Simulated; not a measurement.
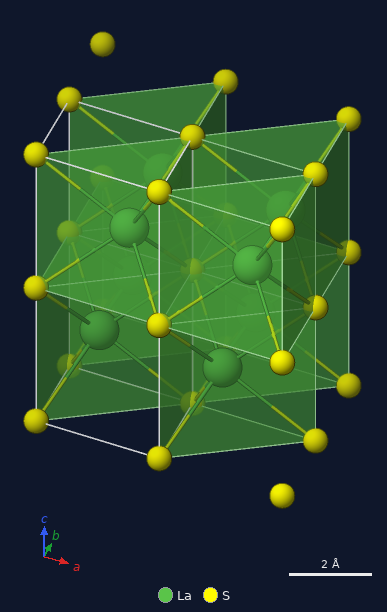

The starting point is solid LaS (built on the antiNiAs type). Style: polyhedral. Shown: the cell of the calculation, repeated 2 × 2 × 1 with one cell outlined, from a free direction.

Method: DFT PBEsol, scalar-relativistic, plane waves, PAW. Set-up: plane-wave cutoff 420 eV; k-point mesh 8 × 8 × 6; occupations gaussian; smearing width 0.05 eV; no spin polarisation.

Change: The volume is changed by +2.0 %. The atoms are relaxed in that cell.

The input:
```yaml
crystal:
  lattice:
    - [4.0678278939, 0.0, 0.0]
    - [-2.033913947, 3.5228422943, 0.0]
    - [0.0, 0.0, 7.0046161192]
  atoms:
    - { symbol: La, position: [0.3333333333, 0.6666666667, 0.25] }
    - { symbol: La, position: [0.6666666667, 0.3333333333, 0.75] }
    - { symbol: S, position: [0.0, 0.0, 0.0] }
    - { symbol: S, position: [0.0, 0.0, 0.5] }
basis:
  ecutwfc: 420
  ecutrho_ratio: 4
kpoints:
  mp_grid: { grid: [8, 8, 6] }
hamiltonian:
  xc: pbesol
scf:
  occupations: { method: gaussian, width: 0.05 }
output:
  forces: true
  stress: true
  eigenvalues: true
relax:
  f_tol: 0.01
  max_steps: 40
  cell: { stress_tol: 0.1, fix: [volume] }
```

Run as
```bash
dft run input.yaml --threads 4 --pin off --max-ram 4096MiB --backend cpu --events-out ev --progress --plain --runs-dir out
```

Question: What does the calculation give for the changed structure?

Answer: The energy rises by 2.5 meV per atom. Pressure: 0.0 GPa before, −1.6 GPa after. Both are metals. Cell: a = b 4.041 → 4.068 Å (+0.7 %), c 6.959 → 7.005 Å (+0.7 %). Volume +2.0 %. The atoms keep their places relative to the cell (all moves are under 0.005 Å). Among the bonded contacts that change: La–S 2.910 → 2.930 Å. The space group stays P6_3/mmc (No. 194).

Wall times with 4 atoms in the input: PBEsol fixed-volume relaxation, 6.6 s; PBEsol cell relaxation, 28 s. They ran on 4 threads of Arm Neoverse N1. Each time covers all that its run computed. The hosts were shared, so the times are rough. The program was a development build.
